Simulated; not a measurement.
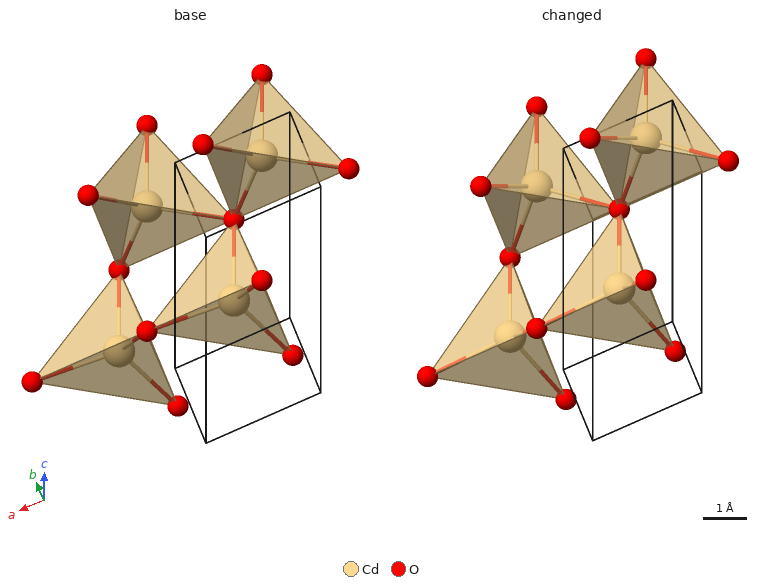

Left: a crystal of CdO (built on the wurtzite type) at its r2SCAN-relaxed geometry. Right: the same structure after one change, at the same scale. Style: polyhedral. Shown: the cell of the calculation, repeated 2 × 1 × 1 with one cell outlined, from a free direction.

Method: DFT, PBE, plane waves, PAW. Set-up: plane-wave cutoff 420 eV; k-point mesh 12 × 12 × 4; occupations fermi dirac; smearing width 0.02 eV; no spin polarisation.

What was changed?

Answer. The cell is strained by +7.5 % along c and −5.0 % across it (volume −2.9 %). The atoms and the free axis were relaxed with r2SCAN under that strain, and this is a single point on that geometry.

How do the computed properties respond?

Answer. Energy change: +31.4 meV per atom. Pressure: 3.7 GPa before, 6.9 GPa after. The principal stresses (compression positive) are 4.1 GPa along c and 8.3 GPa across it. The largest forces, 0.019 eV/Å, act on Cd and O. Near-neighbour distances before and after: Cd–O 2.220 → 2.167 Å, Cd–O 2.190 → 2.180 Å. The space group stays P6_3mc (No. 186).

Of two timed runs behind this (PBE single point; inputs of 4 atoms), the shorter took 13 s of wall time and the longer 17 s, on 2 threads (processor not recorded). Launch command: `dft run input.yaml --threads 2 --pin off --max-ram 2211MiB --backend cpu --events-out ev --progress --plain --runs-dir out`. The program was a development build.
